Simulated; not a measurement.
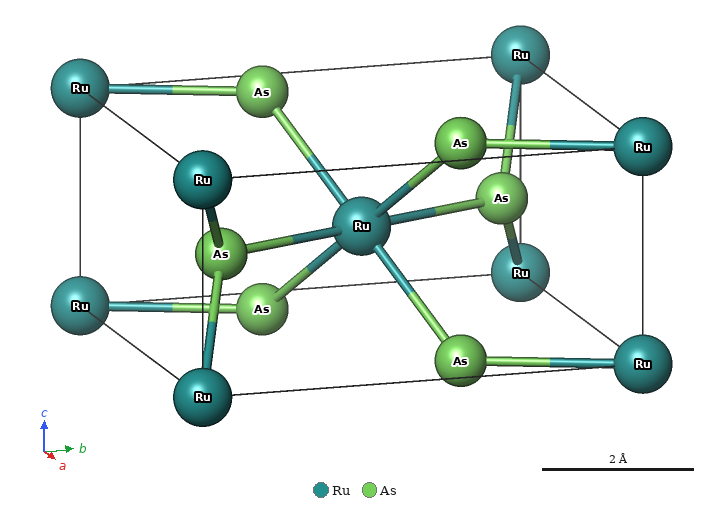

An orthographic ball-and-stick view of the structure, slightly off an axis. One simulation cell is framed, with atoms on its boundary repeated.

```
CELL_PARAMETERS angstrom
5.37274 0.00000 0.00000
0.00000 6.13673 0.00000
0.00000 0.00000 2.97573
ATOMIC_POSITIONS crystal
Ru 0.00000 0.00000 0.00000
Ru 0.50000 0.50000 0.50000
As 0.17067 0.36607 0.00000
As 0.82933 0.63393 0.00000
As 0.67067 0.13393 0.50000
As 0.32933 0.86607 0.50000
```

Run with DFT, PAW plane waves, PBE and these settings: a basis cut at 420 eV, 5×4×9 k-mesh, Fermi-Dirac smearing of 0.012 eV, no spin polarisation.

How are the electrons shared out in a Bader analysis?

Answer. As +0.02 e; Ru -0.04 e. Little charge moves, as in a metallic or covalent solid.

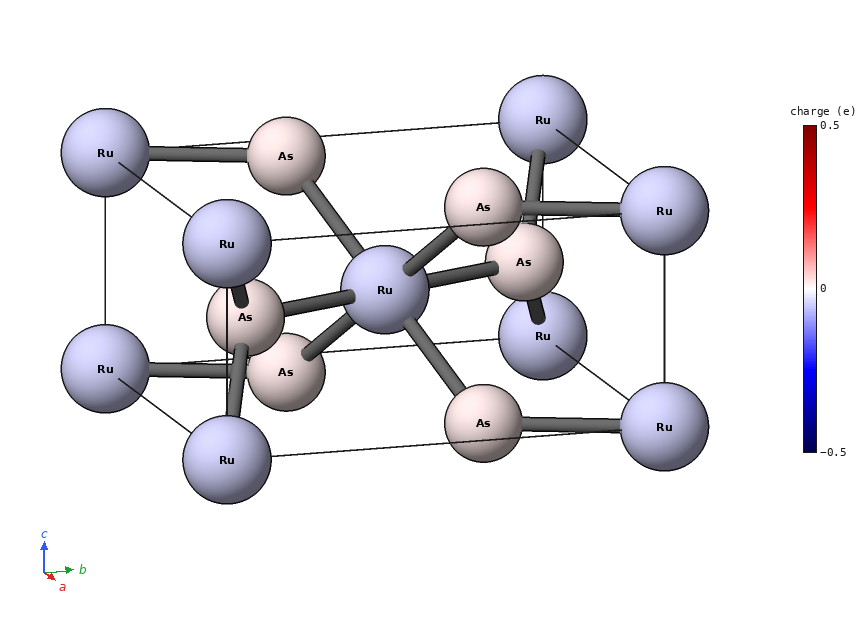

The atoms coloured by those charges.

The geometry is that of a generated cell, made by putting these elements into a known structure type (the compound may or may not exist in this form), without relaxation. The program was used for an electronic-structure calculation on it.

At this level of theory the cell isn't at rest (compressed, at 9 GPa), so its distances can differ from those at equilibrium, the more so the softer the solid.

Cost: the run behind this (6 atoms in its input) took 73 s of wall time on one thread (processor not recorded). The program was a development build.
